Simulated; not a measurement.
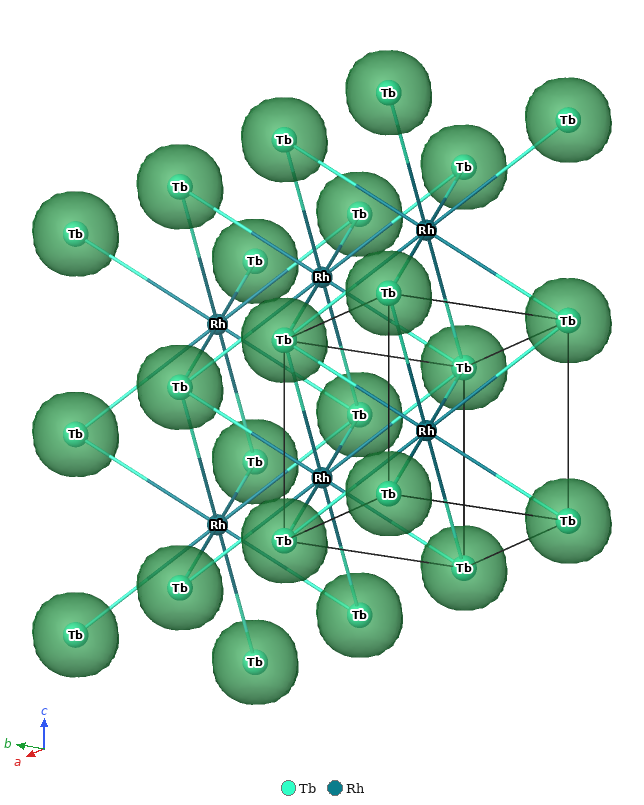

TbRh. Isosurface of the spin density (up minus down) at +0.8 e/Å³ (green), seen at an oblique angle. Sticks mark near contacts.

Space group Pm-3m; started from the CsCl prototype; computed pressure about 3 GPa in this cell; the SCF solution may not be the lowest one; Hubbard U of 4 eV on Tb f only; spin-polarised.

All numbers below come from DFT PBE+U, scalar-relativistic, plane waves, PAW.

> Which atoms carry the moments, and with what signs?

The largest spin moments sit on Tb: +6.0 μB in one cell of 2 atoms: parallel main moments, as the calculation's own cell holds one site of this kind. The cell of the calculation (2 atoms) carries 6.1 μB of net spin moment.

Cost: the PBE+U single point behind this (2 atoms in its input) took 17 s (wall time) on 4 threads of Arm Neoverse V1, with a peak memory of 0.99 GiB. The host was shared with other jobs. The program was a development build.
